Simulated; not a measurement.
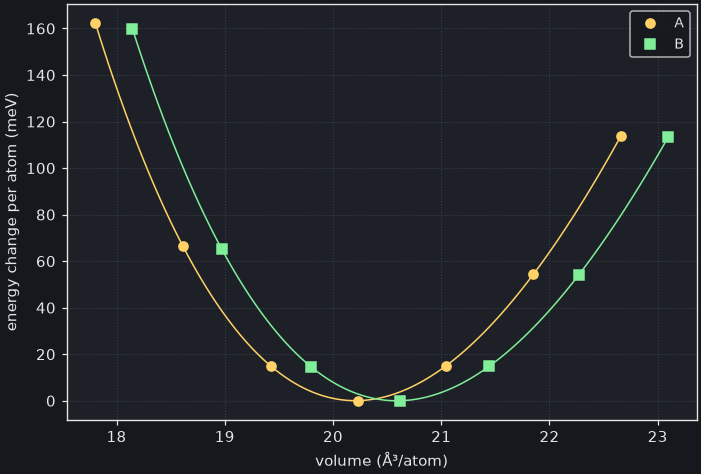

The figure compares two calculations of the energy against volume, each curve from its own zero. The first is for Ta, space group Pm-3m (No. 221).

The cell holds 1 atom.

Calculation: plane-wave DFT, scalar-relativistic PAW made under PBE with cores redone for the functional, no dispersion; the given relaxed cell is scaled uniformly, energy at zero smearing counts from the unscaled cell, pressure at the given Fermi-Dirac smearing is positive in compression. Level: r2SCAN, no spin polarisation.

- wave cutoff: 500 eV
- smearing width: 0.1 eV
- k mesh: 13×13×13

In the second, the level changes from r2SCAN to PBE, each curve being scaled from that level's own relaxed cell. The second calculation uses wave cutoff 420 eV.

Q: Which of A and B is the second calculation, and what did the change do?

A: B. The equilibrium volume rises from 20.21 to 20.59 Å³/atom (+1.9 %) and the bulk modulus falls from 148 to 144 GPa (−2.7 %).

V0 and the bulk modulus come from third-order Birch–Murnaghan fits.

Wall time of the runs: PBE equation of state (7 runs), 1.2 to 2.3 s each; r2SCAN equation of state (7 runs), 5.2 to 8.7 s each. They ran on one thread of Intel Xeon Platinum 8259CL (Skylake/Cascade Lake). This isn't a like-for-like benchmark. The hosts were shared, and the program was a development build.
